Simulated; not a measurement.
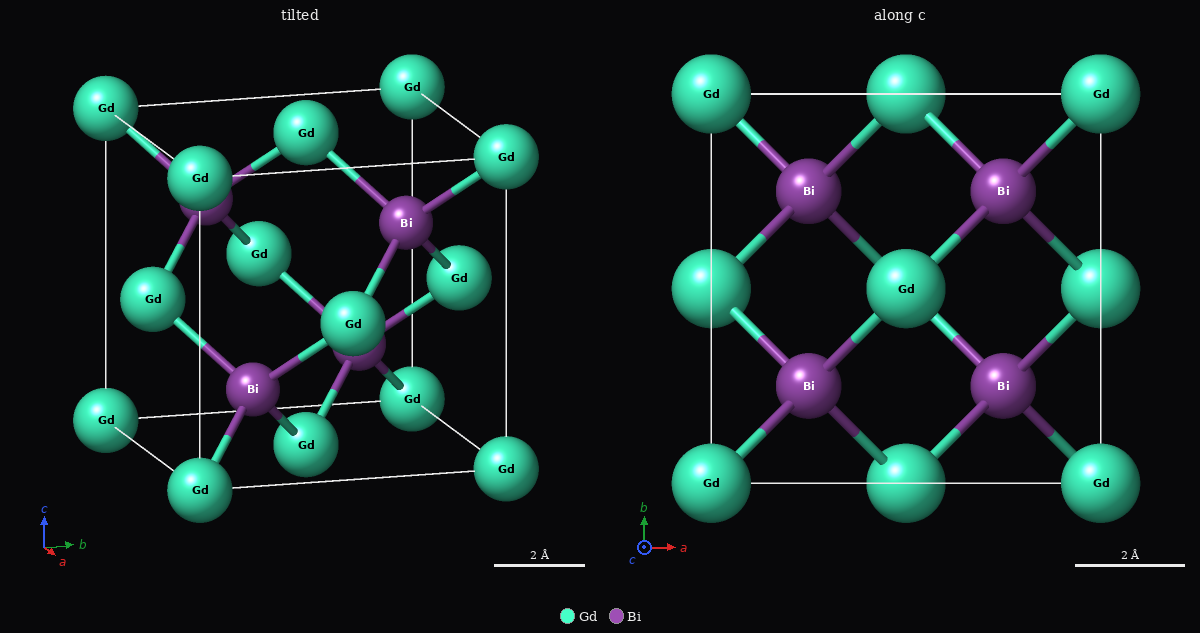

We look at a ball-and-stick model of the crystal slightly off an axis and along the c axis. The lines enclose the conventional unit cell; boundary atoms appear with their images.

GdBi, zinc blende (sphalerite type), space group F-43m (No. 216), a = 7.153 Å, b = 7.153 Å, c = 7.153 Å, α = 90.00°, β = 90.00°, γ = 90.00°. The cell started as a structure type filled with these elements by a generator (whether the compound takes this form wasn't checked). Earlier steps of the study may have refined or changed the cell and positions. The program was used for an electronic-structure calculation on it.

This one geometry was computed with an electronic-structure code (DFT, plane waves, PAW) at five levels of theory: PBE+U (U_eff = 6.00 eV on Gd f), PBE+U with spin-orbit coupling (U_eff = 6.00 eV on Gd f), PBE+U (U_eff = 1.00 eV on Gd f), PBE+U (U_eff = 5.00 eV on Gd f) and PBE+U (U_eff = 3.00 eV on Gd f).

How does the band gap change with the level of theory?

PBE+U (U_eff = 1.00 eV on Gd f): a gap of 0.82 eV on the k-mesh; PBE+U with spin-orbit coupling (U_eff = 6.00 eV on Gd f): a gap of 0.87 eV on the k-mesh; PBE+U (U_eff = 6.00 eV on Gd f): a gap of 1.19 eV, direct; PBE+U (U_eff = 5.00 eV on Gd f): a gap of 1.19 eV on the k-mesh; PBE+U (U_eff = 3.00 eV on Gd f): a gap of 1.20 eV on the k-mesh.

Collect the results in a table.

| level | cutoff (eV) | k-mesh of the run's cell | gap (eV) | pressure (GPa) | absolute moment (μB/atom) |
| --- | --- | --- | --- | --- | --- |
| PBE+U (U_eff = 6.00 eV on Gd f) | 420 | 6×6×3 | 1.19 | 0.0 | 3.68 |
| PBE+U with spin-orbit coupling (U_eff = 6.00 eV on Gd f) | 420 | 6×6×3 | 0.87 | -0.2 | 3.67 |
| PBE+U (U_eff = 1.00 eV on Gd f) | 420 | 6×6×3 | 0.82 | 0.0 | 3.62 |
| PBE+U (U_eff = 5.00 eV on Gd f) | 420 | 6×6×3 | 1.19 | 0.0 | 3.68 |
| PBE+U (U_eff = 3.00 eV on Gd f) | 420 | 6×6×3 | 1.20 | 0.0 | 3.66 |

Gaps are taken on the k-mesh, the band path or extra points of each run.

Time and hardware: 5 timed runs behind this (inputs of 4 atoms) needed 13 s to 4.4 min of wall time each (median 28 s), on 2 threads of Intel Xeon Platinum 8488C (Sapphire Rapids). Launch command: `dft run input.yaml --threads 2 --pin off --max-ram 2662MiB --backend cpu --events-out ev --progress --plain --runs-dir out`. The hosts were shared with other jobs. The program was a development build.
